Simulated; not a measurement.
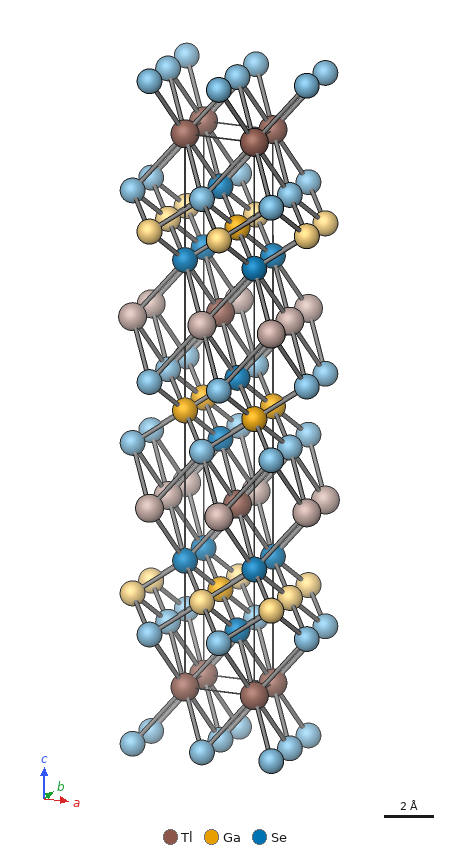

Ball-and-stick model, viewed slightly off an axis. Atoms at the boundary of the conventional unit cell (the box) are drawn once for each face, edge or corner they touch. Bonded atoms from the next cells complete the picture, in fainter colours.

TlGaSe2, space group R-3m (No. 166), a = 3.829 Å, b = 3.829 Å, c = 23.089 Å, α = 90.00°, β = 90.00°, γ = 120.00°. The initial geometry was a structure type filled with these elements by a generator (whether the compound takes this form wasn't checked). Earlier steps of the study may have refined or changed the cell and positions. An electronic-structure calculation with the program was run on it.

This one geometry was computed with an electronic-structure code (DFT, plane waves, PAW) at four levels of theory: PBE with spin-orbit coupling, LDA, PBE and r2SCAN. It was relaxed beforehand with r2SCAN.

Question: Which level gives the highest pressure at this volume, and what does that say about its equilibrium volume?

Answer: Highest: PBE with spin-orbit coupling (1.4 GPa) and PBE (1.6 GPa), which points to the largest equilibrium volume. Lowest, with the smallest volume: LDA (-3.4 GPa). Levels within 0.5 GPa of each other can't be told apart.

Question: How does the band gap change with the level of theory?

Answer: All levels give a metal.

Question: Collect the results in a table.

Answer:
| level | cutoff (eV) | k-mesh of the run's cell | gap (eV) | pressure (GPa) |
| --- | --- | --- | --- | --- |
| PBE with spin-orbit coupling | 420 | 8×8×8 | metal | 1.4 |
| LDA | 420 | 8×8×8 | metal | -3.4 |
| PBE | 420 | 8×8×8 | metal | 1.6 |
| r2SCAN | 500 | 8×8×8 | metal | 0.0 |

Gaps are taken on the k-mesh, the band path or extra points of each run.

Timing: 4 timed runs behind this (inputs of 4 atoms) needed 15 to 92 s of wall time each, on 2 threads of Arm Neoverse N1. For example: LDA single point, 15 s; PBE band structure, 19 s; r2SCAN single point, 35 s. Launch command: `dft run input.yaml --threads 2 --pin off --max-ram 2211MiB --backend cpu --events-out ev --progress --plain --runs-dir out`. Each time covers all that its run computed. The hosts were shared, so the times are rough. The program was a development build.
